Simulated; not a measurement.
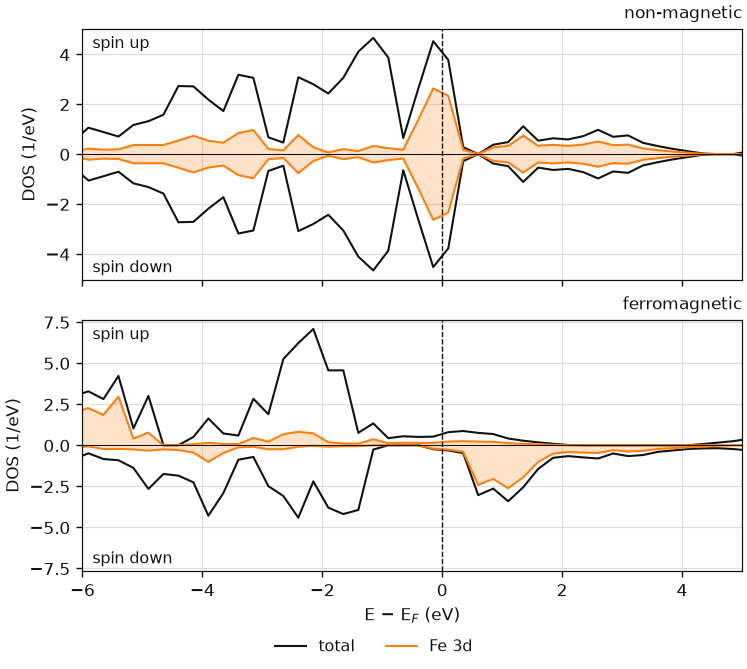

Spin-resolved densities of states of Sr2FeO4, space group I4/mmm, 7 atoms in the cell, in two magnetic states on the same cell (spin down negative; each from its own Fermi level; a run without spin polarisation is drawn as two equal halves). Computed with an electronic-structure code: DFT with r2SCAN, PAW plane waves, spin-polarised, 5×5×3 k mesh.

**How does the magnetic order change the electronic structure?**

Non-magnetic: metal; ferromagnetic: net moment 3.8 μB, local moments 3.9 μB in all, metal.

**Which of these states is lowest in energy?**

The ferromagnetic one; the non-magnetic state lies 222 meV an atom higher. Other orders weren't compared here.

The structure was built from a prototype or by substitution, so it need not be a known phase.

Time and hardware: of two timed runs behind this (inputs of 7 atoms), the shorter took 44 s of wall time and the longer 69 s, on one thread (processor not recorded). The program was a development build.
